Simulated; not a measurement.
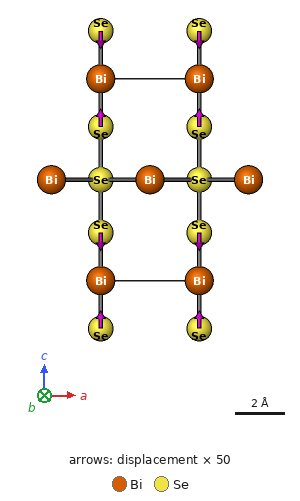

This is a relaxation of a crystal of Bi2Se3 (a generated structure, set up in P4/mmm) (coarse preliminary run). The starting structure is drawn; purple arrows show the displacements (the part carried along by the change of the cell is left out), 50 times their true length.

The picture is a ball-and-stick view of the cell of the calculation, seen along the b axis.

Computed with DFT PBE, scalar-relativistic, plane waves, PAW.

The input:
```yaml
crystal:
  lattice:
    - [4.08868093, 0.0, 0.0]
    - [0.0, 4.08868093, 0.0]
    - [0.0, 0.0, 8.37766223]
  atoms:
    - { symbol: Bi, position: [0.0, 0.0, 0.0] }
    - { symbol: Bi, position: [0.5, 0.5, 0.5] }
    - { symbol: Se, position: [0.0, 0.0, 0.5] }
    - { symbol: Se, position: [0.0, 0.0, 0.76235863] }
    - { symbol: Se, position: [0.0, 0.0, 0.23764137] }
basis:
  ecutwfc: 420
kpoints:
  mp_grid: { grid: [4, 4, 2] }
hamiltonian:
  xc: pbe
scf:
  occupations: { method: gaussian, width: 0.1 }
  lower_state_search: "off"
output:
  forces: true
  stress: true
  eigenvalues: true
relax:
  adjacent_minimum: "off"
  f_tol: 0.04
  max_steps: 70
  cell: { stress_tol: 0.4 }
```

Launched with:
```bash
dft run input.yaml --threads 1 --pin off --max-ram 2560MiB --backend cpu --events-out ev --progress --plain --runs-dir out
```

Question: Which element moves most?

Answer: Selenium: up to 0.016 Å, against 0.000 Å for bismuth.

Question: What happened in the run?

Answer: The largest moves relative to the cell, 0.016 Å, are those of Se4 and Se5. Se4 goes along +c. Bi stays in place. The drawn cell changes as follows: a = b 4.089 → 4.147 Å (+1.4 %), c 8.378 → 11.021 Å (+31.6 %); the volume changes by +35.3 %. Some distances before and after: Se3–Se4 2.198 → 2.907 Å, Bi1–Se4 1.991 → 2.604 Å, Bi2–Se3 2.891 → 2.932 Å. The space group stays P4/mmm (No. 123). Over 13 accepted moves (15 points after the start) the energy falls by 2128 meV per atom. The largest force component goes from 15 to 0.025 eV/Å. The pressure goes from 45.34 to 0.06 GPa. At 2 points the geometry stayed and the basis and grid were re-selected for the new cell (energy shift of 38.6 meV per atom at most each time). The run took 110 s on 1 thread of Intel(R) Xeon(R) Platinum 8488C (Sapphire Rapids), with other jobs on the host, peak memory 0.49 GiB.

Limits of the set-up: the k-point mesh may be coarse for a cell with partly filled bands.
